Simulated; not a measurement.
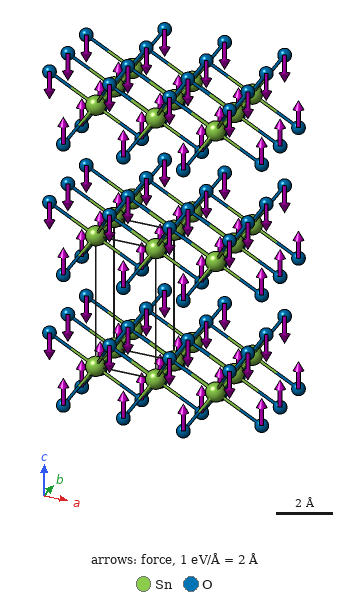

Starting geometry of solid SnO₂ (built on the ZrS2-164 type type) with the computed forces as purple arrows. The picture is a ball-and-stick view of the cell of the calculation, repeated 2 × 2 × 2 with one cell outlined, seen slightly off an axis.

Computed with DFT, PBEsol, plane waves, PAW. (plane-wave cutoff 420 eV; k-point mesh 9 × 9 × 4; occupations fermi dirac; smearing width 0.03 eV; no spin polarisation; cell and atoms relaxed; force threshold 0.01 eV/Å; at most 120 steps)

Q: Is this structure relaxed? If not, where do the atoms go?

A: It isn't relaxed: the largest force vector, on O atoms, is 0.51 eV/Å. The atoms end up moving mostly along the starting forces (cosine between the two patterns 1.00). After 13 accepted moves (19 points after the start) the energy has fallen by 225 meV per atom. Largest force component: 0.51 eV/Å at the start, 0.00043 eV/Å at the end. Pressure: 22.15 GPa at the start and 0.01 GPa at the end. At 6 points the geometry stayed and the basis and grid were re-selected for the new cell (energy shift of 20.3 meV per atom at most each time). The largest moves relative to the cell, 0.19 Å, are those of O atoms. Sn stays in place. The drawn cell changes as follows: a = b 2.951 → 3.194 Å (+8.2 %), c 4.829 → 5.020 Å (+4.0 %); the volume changes by +21.8 %. Some distances before and after: O–Sn 2.055 → 2.100 Å. Among the angles between lasting bonds that change: O–Sn–O 88.2° → 81.0°, Sn–O–Sn 91.8° → 99.0°, O–Sn–O 91.8° → 99.0°. The space group stays P-3m1 (No. 164). Cost: 9.1 s on 2 threads of Intel(R) Xeon(R) 6975P-C (Granite Rapids), on a shared host, peak memory 0.4 GiB.
